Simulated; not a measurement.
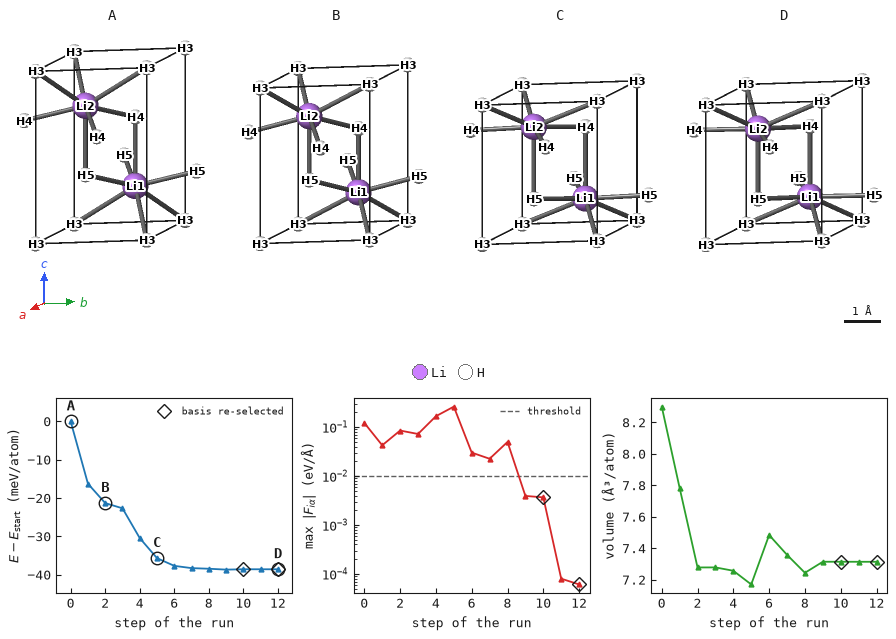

Frames of a relaxation of crystalline Li2H3 (built on the A-type sesquioxide_164 type), marked on the history of the run. A ball-and-stick model of the cell of the calculation, seen slightly off an axis.

Case: A-type sesquioxide type (P-3m1, No. 164).

The calculation used an electronic-structure code, DFT PBE, scalar-relativistic, plane waves, PAW. Set-up: plane-wave cutoff 420 eV; k-point mesh 12 × 12 × 8; occupations gaussian; smearing width 0.1 eV; no spin polarisation; cell and atoms relaxed; force threshold 0.01 eV/Å; at most 80 steps.

### What happens along the run?

Over 10 accepted moves (12 points after the start) the energy falls by 38.5 meV per atom. Largest force component: 0.12 eV/Å at the start, under 0.0001 eV/Å at the end. Pressure: −2.95 GPa at the start and 0.00 GPa at the end. At 2 points the geometry stayed and the basis and grid were re-selected for the new cell (energy shift of 0.1 meV per atom at most each time). The largest moves relative to the cell, 0.34 Å, are those of H4 and H5. H5 goes along −c. Largest moves by element: H 0.34 Å, Li 0.07 Å. Cell: a = b 3.135 → 3.271 Å (+4.3 %), c 4.877 → 3.948 Å (−19.0 %). Volume −11.9 %. Near-neighbour distances that change, for instance: Li1–H4 2.926 → 1.959 Å, Li1–H3 2.169 → 2.091 Å, Li1–H4 (another image) 1.951 → 1.989 Å, Li1–H5 1.888 → 1.895 Å. New near contacts form: Li1–H4 (2.93 → 1.96 Å), Li2–H5 (2.93 → 1.96 Å). Bond angles that change, for instance: Li1–H5–Li2 106.5° → 95.0°, H4–Li1–H5 73.5° → 85.0°, Li1–H5–Li1 112.3° → 119.3°. The space group stays P-3m1 (No. 164). Energy changes below include the shifts from bases selected anew. From step 0 to 2: Li atoms move most (0.06 Å), volume −12.3 %, energy −21.3 meV per atom. From step 2 to 5: H atoms move most (0.35 Å), volume −1.5 %, energy −14.4 meV per atom. From step 5 to 12: Li atoms move most (0.05 Å), volume +2.0 %, energy −2.9 meV per atom.

The PBE cell relaxation behind this (5 atoms in its input) took 45 s of wall time on one thread of Arm Neoverse V1, with a peak memory of 0.34 GiB. The command was `dft run input.yaml --threads 1 --pin off --max-ram 2560MiB --backend cpu --events-out ev --progress --plain --runs-dir out`. The host was shared with other jobs. The program was a development build.
